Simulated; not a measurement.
WO2 (P4_2/mnm, No. 136): the end point of a relaxation with the program, DFT, PAW plane waves, pbe+U; the starting structure was generated, so it need not be a known form of this composition.

```cif
data_structure
_symmetry_space_group_name_H-M 'P4_2/mnm'
_symmetry_Int_Tables_number 136
_cell_length_a 4.6933
_cell_length_b 4.6933
_cell_length_c 3.2584
_cell_angle_alpha 90.000
_cell_angle_beta 90.000
_cell_angle_gamma 90.000
_cell_volume 71.77
loop_
_atom_site_label
_atom_site_type_symbol
_atom_site_symmetry_multiplicity
_atom_site_Wyckoff_symbol
_atom_site_fract_x
_atom_site_fract_y
_atom_site_fract_z
_atom_site_occupancy
W1 W 2 a 0.00000 0.00000 0.00000 1
O1 O 4 f 0.30325 0.30325 0.00000 1
```

Question: What will a Z-contrast image along [100] show? Simulated incoherent Z contrast: every atom adds Z^1.7 spread by a probe of 1.02 Å full width; channelling and multiple scattering are left out. Shot noise was added.

Answer: The columns repeat on a centred rectangular net of 3.26 × 4.69 Å (plane group c2mm). The brightest columns hold 1 W per repeat. The O columns make no clear peak of their own: they are too faint or too near a brighter column. The shortest distance between visible columns is 2.86 Å in projection (between W columns). Along the beam the structure repeats every 4.69 Å (by the cell; the image doesn't show it).

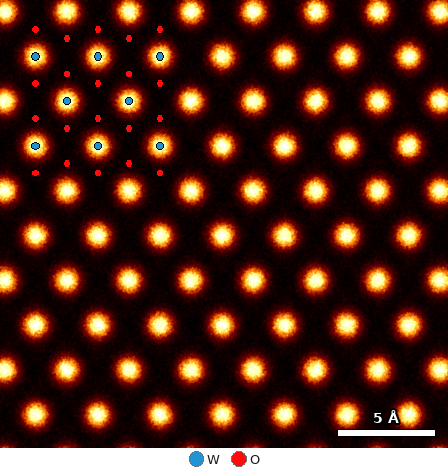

The simulated image, with the columns of the model marked in one corner.

Timing: the run behind this (6 atoms in its input) took 89 s (wall time) on 2 threads (processor not recorded). Command: `dft run input.yaml --threads 2 --pin off --max-ram 4096MiB --backend cpu --events-out ev --progress --plain --runs-dir out`. The program was a development build.
